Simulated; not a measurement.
RuF3, as given below.

```cif
data_structure
_symmetry_space_group_name_H-M 'Pm-3m'
_symmetry_Int_Tables_number 221
_cell_length_a 3.9749
_cell_length_b 3.9749
_cell_length_c 3.9749
_cell_angle_alpha 90.000
_cell_angle_beta 90.000
_cell_angle_gamma 90.000
_cell_volume 62.80
loop_
_atom_site_label
_atom_site_type_symbol
_atom_site_symmetry_multiplicity
_atom_site_Wyckoff_symbol
_atom_site_fract_x
_atom_site_fract_y
_atom_site_fract_z
_atom_site_occupancy
Ru1 Ru 1 a 0.00000 0.00000 0.00000 1
F1 F 3 d 0.50000 0.00000 0.00000 1
```

Structure used: the input geometry of an electronic-structure calculation (not necessarily at equilibrium); the starting structure was generated, so it need not be a known form of this composition.

**Where will the first 5 clear peaks of its X-ray PDF lie (peak width σ = 0.12 Å), and from which pairs do they come?**

1. 1.98 Å: Ru–F at 1.99 Å
2. 2.80 Å: F–F at 2.81 Å
3. 3.97 Å: Ru–Ru at 3.97 Å; F–F at 3.97 Å
4. 4.44 Å: Ru–F at 4.44 Å
5. 4.86 Å: F–F at 4.87 Å

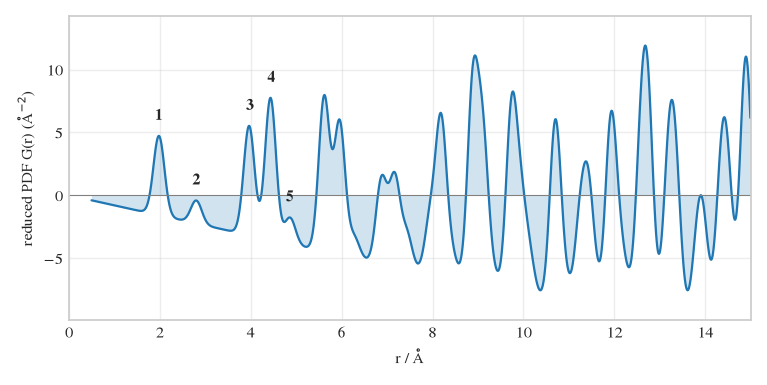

Simulated X-ray pair distribution function, G(r) = R(r)/r − 4πρ₀r, summed over the atomic distances of the structure with each pair weighted by the product of the atomic numbers (X-ray weights at Q = 0); every distance is a Gaussian of σ = 0.12 Å.

The calculation behind this (4 atoms in its input, 2 SCF iterations) needed 12 s on 4 threads (processor not recorded). The program was a development build.
